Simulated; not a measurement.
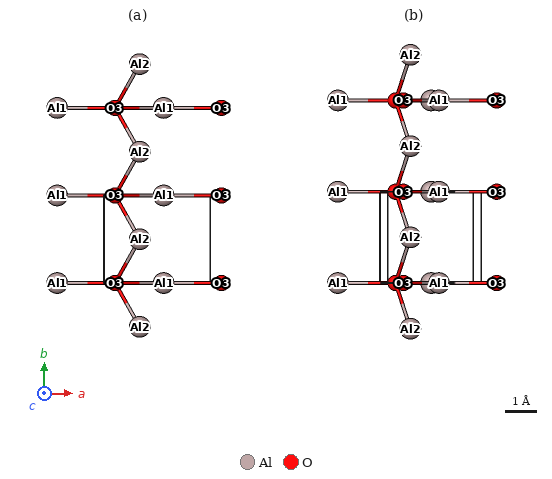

The structure of solid Al$_{2}$O (a generated structure, set up in Pm) before (left) and after (right) a relaxation, at one scale.

A ball-and-stick model of the cell of the calculation, repeated 1 × 2 × 1 with one cell outlined, seen along the c axis.

The calculation used an electronic-structure code, DFT PBE, scalar-relativistic, plane waves, PAW. Set-up: plane-wave cutoff 420 eV; k-point mesh 14 × 16 × 12; occupations gaussian; smearing width 0.1 eV; no spin polarisation; cell and atoms relaxed; force threshold 0.01 eV/Å; at most 80 steps.

Q: What changed between the two?

A: The run was cut off at its time limit before the relaxation converged, so the last structure is only a point on the way. The atom that moves furthest relative to the cell is Al1 (0.20 Å along −c). Largest moves by element: Al 0.20 Å, O 0.17 Å. The drawn cell changes as follows: a 3.760 → 3.314 Å (−11.9 %), b 2.854 → 2.975 Å (+4.3 %), c 4.470 → 4.685 Å (+4.8 %), β 112.7° → 110.4°; the volume changes by −2.1 %. Some distances before and after: Al1–O3 2.023 → 1.885 Å, Al2–O3 1.911 → 1.952 Å, Al1–O3 (another image) 1.896 → 1.888 Å. Among the angles between lasting bonds that change: Al1–O3–Al1 147.2° → 122.9°, O3–Al1–O3 147.2° → 122.9°, Al1–O3–Al2 89.6° → 108.7°. The space group stays Pm (No. 6). After 10 accepted moves (12 points after the start) the energy has fallen by 19.5 meV per cell of the calculation. Largest force component: 0.053 eV/Å at the start, 0.052 eV/Å at the end. Pressure: −0.12 GPa at the start and −0.33 GPa at the end. The line search rejected the trial steps at points 5, 9 of the run, counted from 0. The run took 9.2 min on 1 thread of Arm Neoverse V1 (shared host), peak memory 0.73 GiB.
